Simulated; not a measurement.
MoBr$_{3}$

Input

```
crystal:
  lattice:
    - [5.2279612811, 0.0, 0.0]
    - [0.0, 5.2279612811, 0.0]
    - [0.0, 0.0, 5.2279612811]
  atoms:
    - { symbol: Mo, position: [0.0, 0.0, 0.0], spin: 2.4 }
    - { symbol: Br, position: [0.0, 0.0, 0.5] }
    - { symbol: Br, position: [0.0, 0.5, 0.0] }
    - { symbol: Br, position: [0.5, 0.0, 0.0] }
basis:
  ecutwfc: 420
kpoints:
  mp_grid: { grid: [8, 8, 8] }
hamiltonian:
  xc: pbe
scf:
  occupations: { method: gaussian, width: 0.1 }
output:
  forces: true
  stress: true
  eigenvalues: true
  populations: true
  write_density: true
  write_potential: true
  elf: true
  volumetric_format: npy
magnetization:
  spin_polarized: true
relax:
  adjacent_minimum: "off"
  f_tol: 0.01
  max_steps: 80
  cell: { stress_tol: 0.05 }
```

Run with:

```sh
dft run input.yaml --threads 1 --pin off --max-ram 2560MiB --backend cpu --events-out ev --progress --plain --runs-dir out
```

Below, planes, directions and counts refer to the conventional cell (a = 5.23 Å, b = 5.23 Å, c = 5.23 Å, α = 90.00°, β = 90.00°, γ = 90.00°).

The fields are those of the relaxed geometry.

Space group Pm-3m; a cell that goes back to a database of computed crystals (as listed there, or changed since), not necessarily the ambient phase; a generated structure, not necessarily the stable one; spin-polarised.

The calculation used DFT PBE, scalar-relativistic, plane waves, PAW.

Core electrons are frozen (PAW), and the valence fields are smoothed inside the atomic spheres.

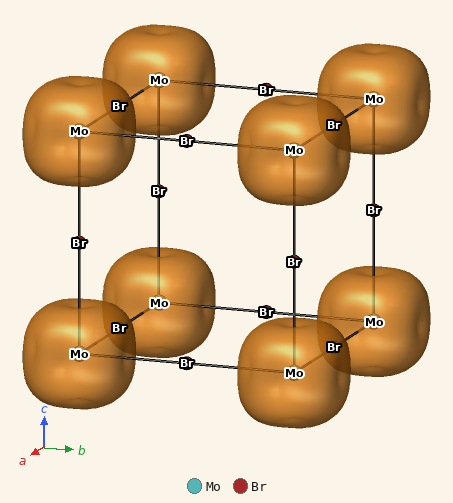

Figure 1. Isosurfaces of the magnetisation density (up minus down) at +0.06 (orange) and −0.06 e/Å³ (purple), seen slightly off an axis. Sticks mark near contacts.

Which atoms carry the moments, and with what signs?

Answer. The largest spin moments sit on Mo: +2.1 μB in one cell of 4 atoms, with smaller moments on Br (up to +0.06 μB): parallel main moments, as the calculation's own cell holds one site of this kind. The cell of the calculation (4 atoms) carries 3.0 μB of net spin moment. Only one sign reaches the isovalue.

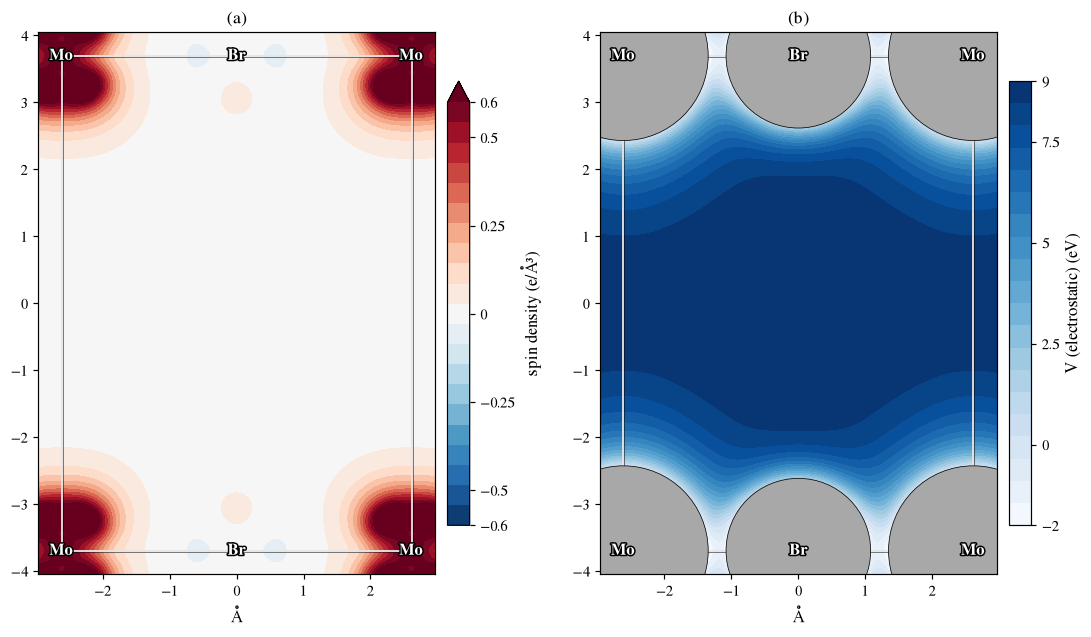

Figure 2. (a) spin density (up minus down); (b) electrostatic potential energy of an electron on the (011) plane of the conventional cell. Grey discs cover the atomic cores in the potential map.

What does the map show?

Answer.
- Atoms in the plane: Mo and Br.
- Outside the cores the potential energy rises away from the atoms and is highest about 3.3 Å from the nearest atoms; its zero is arbitrary.

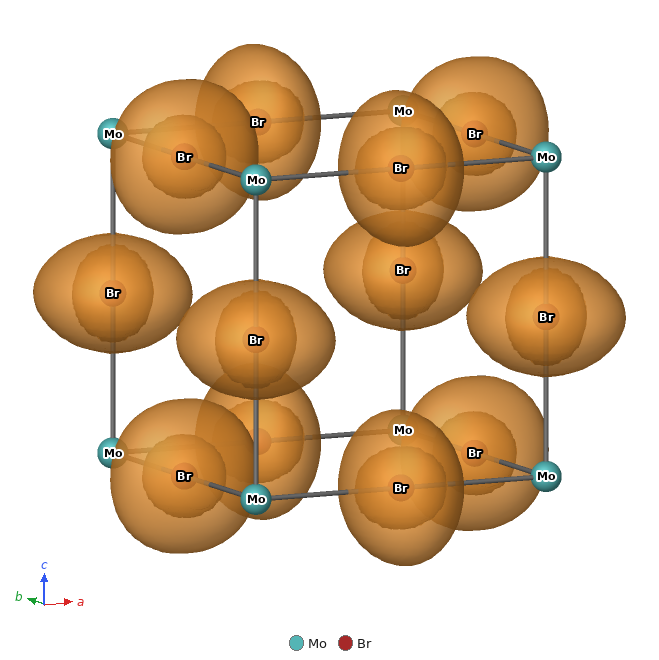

Figure 3. Isosurface of the ELF at 0.8 (orange), seen slightly off an axis. Core shells and regions of very low density are left out. Sticks mark near contacts.

What do the ELF domains correspond to?

Answer. The surface consists of three regions wrapped around Br (the valence shell of each), counted in one cell of 4 atoms. Regions shared between cells count once. Profiles from the grid: Mo–Br (2.61 Å): the ELF is about 0.35 at the midpoint.

Does the calculation give a band gap?

Answer. It has no gap at the Fermi level in this calculation; for some compounds with open d or f shells that is a failure of the functional, or of the magnetic order tried, and not a property.

Cost: a run of the PBE cell relaxation behind this (4 atoms in its input) needed 10 s on one thread of AMD EPYC 9R45 (Zen 5), with a peak memory of 0.55 GiB. The host was shared with other jobs. The program was a development build.
